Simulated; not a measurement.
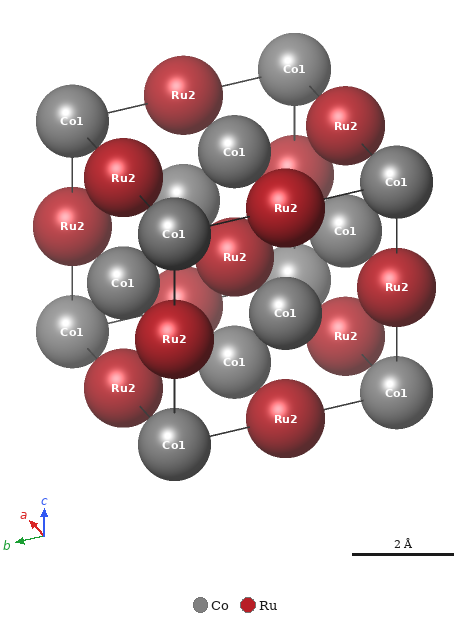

The structure as given in the input (spheres-only view of the cell 4 times as large as that of the calculation, set on its symmetry axes, seen at an oblique angle; atoms are numbered from 1 in the order of the input).

## Geometry relaxation of CoRu (part 1 of 2)

CoRu (Fm-3m, 2 atoms in the cell), computed with DFT PBE, scalar-relativistic, plane waves, PAW, spin-polarised.

The structure was made by a generator, so it may or may not be a known phase. Figures and captions count atoms from 1; the log counts them from 0 in places.

Input
```yaml
crystal:
  lattice:
    - [0.0, 2.4321229482, 2.4321229482]
    - [2.4321229482, 0.0, 2.4321229482]
    - [2.4321229482, 2.4321229482, 0.0]
  atoms:
    - { symbol: Co, position: [0.0, 0.0, 0.0], spin: -1.8 }
    - { symbol: Ru, position: [0.5, 0.5, 0.5], spin: -1.24 }
basis:
  ecutwfc: 420
kpoints:
  mp_grid: { grid: [20, 20, 20] }
hamiltonian:
  xc: pbe
scf:
  occupations: { method: gaussian, width: 0.1 }
output:
  forces: true
  stress: true
  eigenvalues: true
  populations: true
  write_density: true
  write_potential: true
  elf: true
  volumetric_format: npy
magnetization:
  spin_polarized: true
relax:
  adjacent_minimum: "off"
  f_tol: 0.01
  max_steps: 80
  cell: { stress_tol: 0.05 }
```

Machine: 1 thread of Intel Xeon @ 2.50GHz (Skylake/Cascade Lake), 189 GiB of memory available, shared host.

Launch command:
```bash
dft run input.yaml --threads 1 --pin off --max-ram 2560MiB --backend cpu --events-out ev --progress --plain --runs-dir out
```

Log
```
Engine: dft, x86_64-unknown-linux-gnu
Pseudopotentials: kind: paw
Pseudopotential: Co, paw, valence charge 17, recommended cutoff 420 eV (normal), Co.paw
Pseudopotential: Ru, paw, valence charge 16, recommended cutoff 420 eV (normal), Ru.paw
Functional definition: PBE
  parameter kappa = 0.804
  parameter beta = 0.06672455060314922
  exchange = pbe_x(kappa = kappa, mu = beta*pi^2/3)
  correlation = pbe_c(beta = beta)
Crystal: 2 atoms, lattice volume = 28.773 Å³
Basis set: ecut = 420 eV, 537 PW (Γ), exchange–correlation on 48×48×48 points (8 copies of the dense FFT grid, shifted against one another)
Bands: 23, of which v1, the nominal top of the filled ones, is band 17 counted from 1 (16 counted from 0)
Symmetry: 48 space group operations
Space group: Fm-3m (ITA 225), of the structure as read, at distance tolerance 3.1e-5 Å
Magnetic group: BNS 225.116 (UNI 1618), of the structure as read, at distance tolerance 3.1e-5 Å
k-points: 256 of 8000
Non-local potential: Co, projectors of the file, l = 0: 3, l = 1: 2, l = 2: 3, l = 3: 1
Non-local potential: Ru, projectors of the file, l = 0: 3, l = 1: 2, l = 2: 2, l = 3: 1
PAW form: soft (Blöchl's): semilocal exchange-correlation on the pseudo side does not see the compensation charge
PAW one-centre angular grid: Co, 590 points (default); XC on 64 Gauss nodes
PAW one-centre angular grid: Ru, 590 points (default); XC on 64 Gauss nodes
Initial density: superposition of atomic densities (chi_scale 0.1, normalization cell)
Starting moments: Σ|m| = 3.04 μB on 2 of 2 sites
Initial wavefunctions: pseudopotential atomic-orbital guess
Functional: x = pbe(κ = 0.804, μ = 0.2195149727645171), c = pbe(β = 0.06672455060314922)
SCF iter   1: F=—  HF=-11002.722892 eV  |F-HF|=—  |Δ(HF+E_count)|=         —  Δρ=5.35e-2 (↑5.35e-2 ↓4.41e-2)  dr2=2.61e0  dr2_m=1.59e-1  M=-2.854 μB ∫|m|=2.856 μB  β_m=0.30  ethr=3.10e-3  ⟨swp⟩=5.0  Hψ=45364  notcnv=0
Mixer restart at iter 1: flushing history
preconditioner: auto → Kerker (q_TF=auto, 2.791 Å⁻¹)  [metal: Δε(μ)=0.000 eV  Ē_g=8.280 eV  σ=0.100 eV  W_gap=0.00  n_scr=14 (ndim 8)  ℏωp=28.5 eV  f_vac=0.000  D(μ)=3.48/eV (n_scr^D=58)]
spin=Collinear: Kerker preconditioning applied to the charge; magnetization (m = ρ↑ − ρ↓) channel mixes plain (no charge-response kernel on spin).
SCF iter   2: F=—  HF=-11002.398338 eV  |F-HF|=—  |Δ(HF+E_count)|=   3.25e-1  Δρ=3.59e-2 (↑3.59e-2 ↓3.15e-2)  dr2=1.28e0  dr2_m=9.44e-2  M=-2.871 μB ∫|m|=2.877 μB  β_m=0.59  ethr=3.10e-3  ⟨swp⟩=2.0  Hψ=18346  notcnv=0  defer=692
SCF iter   3: F=—  HF=-11002.828581 eV  |F-HF|=—  |Δ(HF+E_count)|=   4.30e-1  Δρ=1.73e-2 (↑1.33e-2 ↓1.73e-2)  dr2=7.74e-2  dr2_m=8.77e-3  M=-2.886 μB ∫|m|=2.912 μB  β_m=0.55  ethr=3.10e-3  ⟨swp⟩=2.6  Hψ=19443  notcnv=0  defer=699
SCF iter   4: F=—  HF=-11002.804639 eV  |F-HF|=—  |Δ(HF+E_count)|=         —  Δρ=1.41e-2 (↑1.41e-2 ↓9.56e-3)  dr2=6.90e-2  dr2_m=2.35e-2  M=-2.948 μB ∫|m|=2.981 μB  β_m=0.55  ethr=2.34e-4  ⟨swp⟩=2.0  Hψ=25934  notcnv=0  defer=703
Mixer restart at iter 4: flushing history
SCF iter   5: F=—  HF=-11002.814577 eV  |F-HF|=—  |Δ(HF+E_count)|=   9.94e-3  Δρ=8.00e-3 (↑5.19e-3 ↓8.00e-3)  dr2=1.06e-2  dr2_m=5.72e-3  M=-2.959 μB ∫|m|=2.999 μB  β_m=0.62  ethr=2.09e-4  ⟨swp⟩=2.0  Hψ=17209  notcnv=0  defer=703
SCF iter   6: F=—  HF=-11002.815959 eV  |F-HF|=—  |Δ(HF+E_count)|=   1.38e-3  Δρ=3.24e-3 (↑3.24e-3 ↓3.14e-3)  dr2=6.16e-3  dr2_m=1.47e-3  M=-2.963 μB ∫|m|=3.007 μB  β_m=0.71  ethr=3.21e-5  ⟨swp⟩=2.2  Hψ=23298  notcnv=0  defer=705
SCF iter   7: F=—  HF=-11002.817180 eV  |F-HF|=—  |Δ(HF+E_count)|=   1.22e-3  Δρ=3.61e-3 (↑3.61e-3 ↓1.20e-3)  dr2=4.05e-3  dr2_m=4.43e-4  M=-2.973 μB ∫|m|=3.022 μB  β_m=0.86  ethr=1.87e-5  ⟨swp⟩=2.1  Hψ=16451  notcnv=0  defer=705
SCF iter   8: F=—  HF=-11002.817668 eV  |F-HF|=—  |Δ(HF+E_count)|=   4.88e-4  Δρ=4.03e-4 (↑2.38e-4 ↓4.03e-4)  dr2=7.10e-5  dr2_m=6.72e-6  M=-2.972 μB ∫|m|=3.021 μB  β_m=0.78  ethr=1.23e-5  ⟨swp⟩=1.5  Hψ=15504  notcnv=0  defer=705
SCF iter   9: F=—  HF=-11002.817674 eV  |F-HF|=—  |Δ(HF+E_count)|=   6.24e-6  Δρ=2.66e-4 (↑2.66e-4 ↓1.08e-4)  dr2=2.75e-5  dr2_m=4.24e-6  M=-2.972 μB ∫|m|=3.021 μB  β_m=0.89  ethr=2.15e-7  ⟨swp⟩=2.0  Hψ=20082  notcnv=0  defer=705
SCF iter  10: F=—  HF=-11002.817669 eV  |F-HF|=—  |Δ(HF+E_count)|=   5.34e-6  Δρ=7.36e-5 (↑7.36e-5 ↓3.91e-5)  dr2=3.09e-6  dr2_m=3.16e-7  M=-2.972 μB ∫|m|=3.021 μB  β_m=0.89  ethr=8.34e-8  ⟨swp⟩=1.0  Hψ=11800  notcnv=0  defer=705
SCF iter  11: F=—  HF=-11002.817668 eV  |F-HF|=—  |Δ(HF+E_count)|=   5.56e-7  Δρ=2.06e-5 (↑2.06e-5 ↓8.40e-6)  dr2=1.87e-7  dr2_m=3.12e-8  M=-2.972 μB ∫|m|=3.022 μB  β_m=0.95  ethr=9.37e-9  ⟨swp⟩=2.2  Hψ=15756  notcnv=0  defer=705
SCF iter  12: F=—  HF=-11002.817668 eV  |F-HF|=—  |Δ(HF+E_count)|=   3.12e-8  Δρ=1.35e-5 (↑1.35e-5 ↓4.93e-6)  dr2=6.30e-8  dr2_m=5.36e-9  M=-2.972 μB ∫|m|=3.022 μB  β_m=0.97  ethr=5.66e-10  ⟨swp⟩=1.8  Hψ=13942  notcnv=0  defer=705
SCF iter  13: F=-11002.817668 eV  HF=-11002.817668 eV  |F-HF|=9.27e-9  |Δ(HF+E_count)|=   4.64e-9  Δρ=5.50e-6 (↑5.50e-6 ↓1.10e-6)  dr2=1.06e-8  dr2_m=2.13e-9  M=-2.972 μB ∫|m|=3.022 μB  ethr=1.91e-10  ⟨swp⟩=10.1  Hψ=71831  notcnv=0
SCF 1 converged in 13 iterations: F = -11002.817668 eV  dr2 = 1.06e-8
  greatest PAW one-centre occupation: 1.001 electrons in one spin orbital (limit 2), on the Co atom at site 0 (counted from 0), in its partial waves of l = 1
relax step   1: F+E_penalty+E_count = -11002.81766827 eV  Δ(F+E_penalty+E_count) = +0.000e0 eV  max|allowed force component| = 3.037e-29 eV/Å  Δτ_max = 0.0000 Å  P = +0.115 GPa  Ω = 28.773 Å³  (13 SCF iters, dr2 threshold 1.00e-7 eV, accepted)
Crystal: 2 atoms, lattice volume = 28.790 Å³
Initial density: handed on by an earlier stage of this run
Starting moments: Σ|m| = 3.04 μB on 2 of 2 sites; this step starts from the density that it was given
Initial wavefunctions: those handed on with the density
iter 1 solved again at ethr=6.67e-9 eV; its pass at ethr=3.10e-3 eV (dr2=2.20e-6 eV) is discarded
SCF iter   1: F=—  HF=-11002.817663 eV  |F-HF|=—  |Δ(HF+E_count)|=         —  Δρ=8.68e-5 (↑4.00e-5 ↓8.68e-5)  dr2=2.54e-6  dr2_m=5.69e-7  M=-2.973 μB ∫|m|=3.023 μB  β_m=0.65  ethr=6.67e-9  ⟨swp⟩=2.1  Hψ=56573  notcnv=0
preconditioner: auto → none  [metal: Δε(μ)=0.009 eV  Ē_g=8.481 eV  σ=0.100 eV  W_gap=0.05  n_scr=0 (ndim 8)  ℏωp=28.5 eV  f_vac=0.000  D(μ)=2.17/eV (n_scr^D=26)]
SCF iter   2: F=—  HF=-11002.817663 eV  |F-HF|=—  |Δ(HF+E_count)|=   1.82e-7  Δρ=5.99e-5 (↑5.99e-5 ↓5.12e-5)  dr2=2.10e-6  dr2_m=2.69e-8  M=-2.973 μB ∫|m|=3.023 μB  β_m=0.35  ethr=6.67e-9  ⟨swp⟩=2.0  Hψ=20250  notcnv=0
SCF iter   3: F=—  HF=-11002.817663 eV  |F-HF|=—  |Δ(HF+E_count)|=   3.62e-7  Δρ=2.33e-5 (↑2.33e-5 ↓1.72e-5)  dr2=3.11e-8  dr2_m=9.34e-8  M=-2.973 μB ∫|m|=3.023 μB  β_m=0.55  ethr=6.36e-9  ⟨swp⟩=2.1  Hψ=16268  notcnv=0
SCF iter   4: F=—  HF=-11002.817663 eV  |F-HF|=—  |Δ(HF+E_count)|=   7.37e-7  Δρ=2.15e-5 (↑2.15e-5 ↓5.33e-6)  dr2=7.49e-8  dr2_m=4.11e-8  M=-2.973 μB ∫|m|=3.023 μB  β_m=0.78  ethr=9.42e-11  ⟨swp⟩=2.0  Hψ=20125  notcnv=0
SCF iter   5: F=—  HF=-11002.817664 eV  |F-HF|=—  |Δ(HF+E_count)|=   4.71e-7  Δρ=1.51e-5 (↑9.29e-6 ↓1.51e-5)  dr2=5.15e-8  dr2_m=3.03e-8  M=-2.974 μB ∫|m|=3.023 μB  β_m=0.89  ethr=9.42e-11  ⟨swp⟩=2.0  Hψ=20346  notcnv=0
SCF iter   6: F=—  HF=-11002.817664 eV  |F-HF|=—  |Δ(HF+E_count)|=   6.80e-8  Δρ=2.86e-6 (↑1.96e-6 ↓2.86e-6)  dr2=3.43e-9  dr2_m=6.79e-10  M=-2.974 μB ∫|m|=3.023 μB  β_m=0.93  ethr=9.42e-11  ⟨swp⟩=2.0  Hψ=19783  notcnv=0
SCF iter   7: F=—  HF=-11002.817664 eV  |F-HF|=—  |Δ(HF+E_count)|=   1.35e-9  Δρ=1.07e-6 (↑1.07e-6 ↓6.49e-7)  dr2=9.32e-10  dr2_m=3.09e-11  M=-2.974 μB ∫|m|=3.023 μB  β_m=0.97  ethr=1.04e-11  ⟨swp⟩=2.0  Hψ=15778  notcnv=0
SCF iter   8: F=-11002.817664 eV  HF=-11002.817664 eV  |F-HF|=1.64e-8  |Δ(HF+E_count)|=   3.13e-9  Δρ=6.94e-6 (↑6.94e-6 ↓1.26e-6)  dr2=1.87e-8  dr2_m=2.45e-9  M=-2.974 μB ∫|m|=3.023 μB  ethr=2.82e-12  ⟨swp⟩=4.0  Hψ=56499  notcnv=0
SCF 2 converged in 8 iterations: F = -11002.817664 eV  dr2 = 1.87e-8
relax step   2: F+E_penalty+E_count = -11002.81766391 eV  Δ(F+E_penalty+E_count) = +4.359e-6 eV  max|allowed force component| = 7.034e-30 eV/Å  Δτ_max = 0.0000 Å  P = +0.011 GPa  Ω = 28.790 Å³  energy of the carried Pulay correction = -1.109e-5 eV  (8 SCF iters, dr2 threshold 3.29e-8 eV, accepted)
Initial wavefunctions: pseudopotential atomic-orbital guess (no wavefunctions were taken with the density)
iter 1 solved again at ethr=1.69e-8 eV; its pass at ethr=3.10e-3 eV (dr2=5.57e-6 eV) is discarded
SCF iter   1: F=—  HF=-11002.817673 eV  |F-HF|=—  |Δ(HF+E_count)|=         —  Δρ=1.60e-6 (↑1.60e-6 ↓1.02e-6)  dr2=4.42e-10  dr2_m=5.02e-11  M=-2.974 μB ∫|m|=3.023 μB  β_m=0.65  ethr=1.69e-8  ⟨swp⟩=3.5  Hψ=82762  notcnv=0
preconditioner: auto → none  [metal: Δε(μ)=0.009 eV  Ē_g=8.480 eV  σ=0.100 eV  W_gap=0.05  n_scr=0 (ndim 8)  ℏωp=28.5 eV  f_vac=0.000  D(μ)=2.17/eV (n_scr^D=26)]
SCF iter   2: F=—  HF=-11002.817673 eV  |F-HF|=—  |Δ(HF+E_count)|=   2.56e-7  Δρ=6.15e-7 (↑6.15e-7 ↓5.89e-7)  dr2=2.73e-11  dr2_m=6.84e-11  M=-2.974 μB ∫|m|=3.023 μB  β_m=0.57  ethr=1.34e-12  ⟨swp⟩=3.0  Hψ=26014  notcnv=0
SCF iter   3: F=—  HF=-11002.817673 eV  |F-HF|=—  |Δ(HF+E_count)|=  1.00e-10  Δρ=5.35e-7 (↑5.35e-7 ↓1.91e-7)  dr2=8.35e-11  dr2_m=9.55e-12  M=-2.974 μB ∫|m|=3.023 μB  β_m=0.57  ethr=1.00e-12  ⟨swp⟩=2.1  Hψ=14620  notcnv=0
SCF iter   4: F=—  HF=-11002.817673 eV  |F-HF|=—  |Δ(HF+E_count)|=  5.09e-11  Δρ=3.08e-7 (↑1.11e-7 ↓3.08e-7)  dr2=1.73e-11  dr2_m=5.86e-12  M=-2.974 μB ∫|m|=3.023 μB  β_m=0.61  ethr=1.00e-12  ⟨swp⟩=2.0  Hψ=14468  notcnv=0
SCF iter   5: F=—  HF=-11002.817673 eV  |F-HF|=—  |Δ(HF+E_count)|=  1.46e-11  Δρ=9.16e-8 (↑7.61e-8 ↓9.16e-8)  dr2=7.84e-13  dr2_m=1.49e-12  M=-2.974 μB ∫|m|=3.023 μB  β_m=0.59  ethr=1.00e-12  ⟨swp⟩=1.0  Hψ=11776  notcnv=0
SCF iter   6: F=—  HF=-11002.817673 eV  |F-HF|=—  |Δ(HF+E_count)|=  7.28e-12  Δρ=6.65e-8 (↑6.65e-8 ↓3.60e-8)  dr2=8.12e-13  dr2_m=6.23e-13  M=-2.974 μB ∫|m|=3.023 μB  β_m=0.71  ethr=1.00e-12  ⟨swp⟩=1.0  Hψ=11776  notcnv=0
SCF iter   7: F=—  HF=-11002.817673 eV  |F-HF|=—  |Δ(HF+E_count)|=  1.82e-12  Δρ=2.47e-8 (↑2.47e-8 ↓8.97e-9)  dr2=1.40e-13  dr2_m=4.42e-14  M=-2.974 μB ∫|m|=3.023 μB  β_m=0.85  ethr=1.00e-12  ⟨swp⟩=1.0  Hψ=11776  notcnv=0
SCF iter   8: F=—  HF=-11002.817673 eV  |F-HF|=—  |Δ(HF+E_count)|=    0.00e0  Δρ=1.18e-8 (↑1.18e-8 ↓3.58e-9)  dr2=4.27e-14  dr2_m=7.69e-15  M=-2.974 μB ∫|m|=3.023 μB  β_m=0.93  ethr=1.00e-12  ⟨swp⟩=1.0  Hψ=11776  notcnv=0
SCF iter   9: F=-11002.817673 eV  HF=-11002.817673 eV  |F-HF|=0.00e0  |Δ(HF+E_count)|=  3.64e-12  Δρ=2.75e-8 (↑2.75e-8 ↓5.47e-9)  dr2=1.96e-13  dr2_m=4.27e-14  M=-2.974 μB ∫|m|=3.023 μB  ethr=1.00e-12  ⟨swp⟩=2.9  Hψ=36261  notcnv=0
SCF 3 converged in 9 iterations: F = -11002.817673 eV  dr2 = 1.96e-13
relax step   3: F+E_penalty+E_count = -11002.81767279 eV  Δ(F+E_penalty+E_count) = -8.883e-6 eV  max|allowed force component| = 7.231e-30 eV/Å  Δτ_max = 0.0000 Å  P = +0.011 GPa  Ω = 28.790 Å³  stress off target by 1.13e-2 GPa  SCF on the basis re-selected at this cell (its energy is not comparable with the rows above)  (9 SCF iters)
```

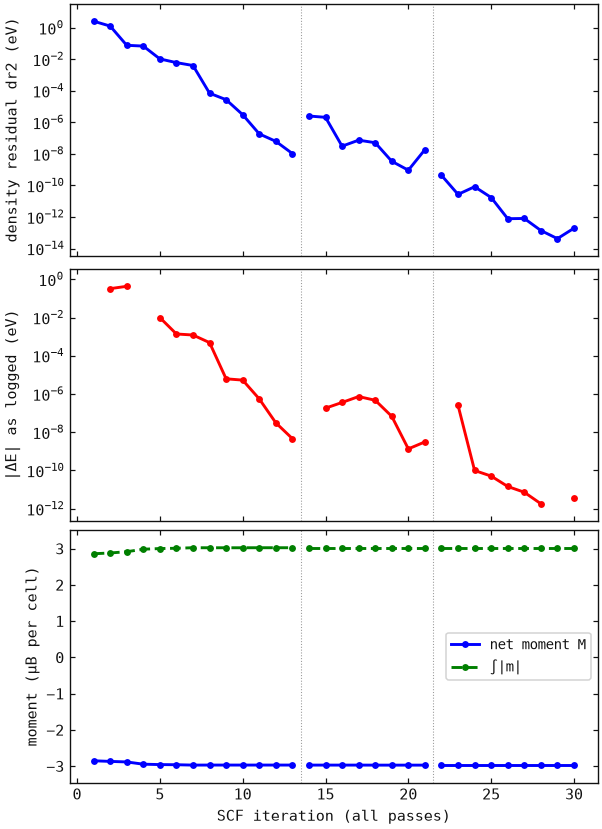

Convergence of the self-consistent field: density residual dr2, size of the energy change and magnetic moment against the SCF iteration. The dotted lines part the SCF passes of the relaxation: geometry steps, rejected trials and re-solves on a re-selected basis. The passes take 13, 8 and 9 iterations. The net moment goes from −2.9 to −3.0 μB per cell.

Run time: the PBE cell relaxation behind this (2 atoms in its input) took 3.2 min of wall time on one thread of Intel Xeon at 2.5 GHz (Skylake/Cascade Lake). The machine was shared, and the program was a development build.
